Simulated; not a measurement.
```yaml
crystal:
  lattice:
    - [6.10492, 0.00000, 0.00000]
    - [0.00000, 6.10492, 0.00000]
    - [0.00000, 0.00000, 6.10492]
  atoms:
    - { symbol: Lu, position: [0.50000, 0.00000, 0.00000] }
    - { symbol: Lu, position: [0.00000, 0.50000, 0.00000] }
    - { symbol: Lu, position: [0.00000, 0.00000, 0.50000] }
    - { symbol: Lu, position: [0.50000, 0.50000, 0.50000] }
    - { symbol: Te, position: [0.00000, 0.00000, 0.00000] }
    - { symbol: Te, position: [0.50000, 0.50000, 0.00000] }
    - { symbol: Te, position: [0.50000, 0.00000, 0.50000] }
    - { symbol: Te, position: [0.00000, 0.50000, 0.50000] }
```

Space group Fm-3m; started from the rocksalt prototype; changed on purpose from its base cell (volume × 1.040); computed pressure about −3 GPa in this cell; computed without spin polarisation.

Computed with an electronic-structure code, DFT HSE06, scalar-relativistic, plane waves, PAW.

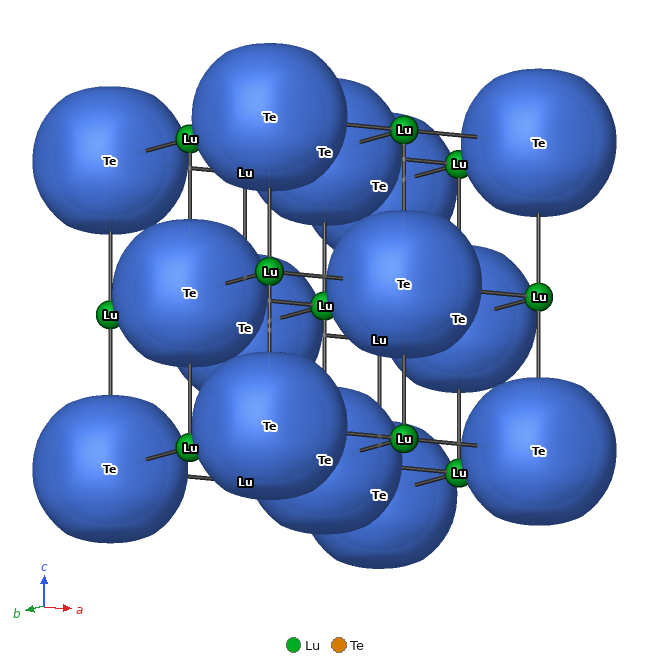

LuTe. Isosurface of the electron localisation function at 0.6 (blue), seen at an oblique angle. Only the valence region is drawn (cores and ρ < 0.01 e/Å³ removed). Sticks mark near contacts.

In a PAW calculation such maps are meaningful between the atoms, not at the nuclei.

**Where are the electrons localised?**

The ELF exceeds this value in four regions wrapped around Te (the valence shell of each), counted in one cell of 8 atoms. Regions shared between cells count once. Along the contacts the grid gives the following. Lu–Te (3.05 Å): the ELF peaks at about 0.70 in the valence shell of Te, 1.3 Å from its nucleus, and is about 0.40 at the midpoint.

The HSE06 single point behind this (2 atoms in its input) took 30 s (wall time) on 4 threads of Intel Xeon Platinum 8259CL (Skylake/Cascade Lake), with a peak memory of 2.1 GiB. Launch command: `dft run input.yaml --threads 4 --pin off --max-ram 8192MiB --backend cpu --events-out ev --progress --plain --runs-dir out`. The host was shared with other jobs. The program was a development build.
